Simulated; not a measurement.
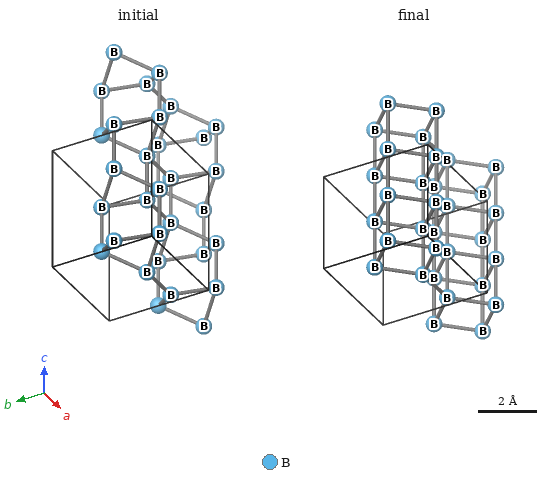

The structure of solid B (a generated structure, set up in P4_2/mmc) before (left) and after (right) a relaxation, at one scale.

The picture is a ball-and-stick view of the cell of the calculation, repeated 2 × 1 × 2 with one cell outlined, seen from a free direction.

These are results of an electronic-structure code, DFT PBE, scalar-relativistic, plane waves, PAW, not measurements.

Input file:
```yaml
crystal:
  lattice:
    - [4.009868348, 0.0, 0.0]
    - [0.0, 4.009868348, 0.0]
    - [0.0, 0.0, 4.855491745]
  atoms:
    - { symbol: B, position: [0.791218092, 0.5, 0.1898054778] }
    - { symbol: B, position: [0.5, 0.791218092, 0.6898054778] }
    - { symbol: B, position: [0.5, 0.208781908, 0.6898054778] }
    - { symbol: B, position: [0.791218092, 0.5, 0.8101945222] }
    - { symbol: B, position: [0.208781908, 0.5, 0.8101945222] }
    - { symbol: B, position: [0.208781908, 0.5, 0.1898054778] }
    - { symbol: B, position: [0.5, 0.791218092, 0.3101945222] }
    - { symbol: B, position: [0.5, 0.208781908, 0.3101945222] }
basis:
  ecutwfc: 420
kpoints:
  mp_grid: { grid: [10, 10, 8] }
hamiltonian:
  xc: pbe
scf:
  occupations: { method: gaussian, width: 0.1 }
output:
  forces: true
  stress: true
  eigenvalues: true
relax:
  adjacent_minimum: "off"
  f_tol: 0.01
  max_steps: 80
  cell: { stress_tol: 0.05 }
```

Command:
```bash
dft run input.yaml --threads 1 --pin off --max-ram 2048MiB --backend cpu --events-out ev --progress --plain --runs-dir out
```

Describe what moved and what it gained.

After 9 accepted moves (14 points after the start) the energy has fallen by 2.136 eV per cell of the calculation. The largest force component goes from 0.25 to 0.00019 eV/Å. Pressure: −0.25 GPa at the start and 0.00 GPa at the end. The line search rejected the trial steps at points 7, 8, 10 of the run, counted from 0. The SCF was repeated twice at an unchanged geometry on a basis and grid sized afresh for the cell, which shifted the energy by 6.2 meV per cell of the calculation at most. The largest moves relative to the cell, 0.23 Å, are those of 8 atoms (B1, B2, B3, B4 and others). B5 goes along −c. The drawn cell changes as follows: a = b 4.010 → 4.203 Å (+4.8 %), c 4.855 → 3.824 Å (−21.2 %); the volume changes by −13.5 %. Among the contacts that change: B1–B4 3.012 → 1.912 Å, B1–B4 (another image) 1.843 → 1.912 Å, B1–B6 1.674 → 1.710 Å, B1–B7 1.752 → 1.763 Å. New near contacts form: B1–B4 (3.01 → 1.91 Å), B2–B7 (3.01 → 1.91 Å), B3–B8 (3.01 → 1.91 Å), B5–B6 (3.01 → 1.91 Å). Among the angles between lasting bonds that change: B4–B1–B7 109.5° → 90.0°, B7–B1–B8 83.6° → 90.0°, B6–B1–B7 131.8° → 135.0°. The space group (tolerance 0.01 Å) goes from P4_2/mmc (No. 131) to P4/mmm (No. 123). The run took 2.2 min on 1 thread of Intel(R) Xeon(R) CPU @ 2.60GHz (Ice Lake), with other jobs on the host, peak memory 0.48 GiB.
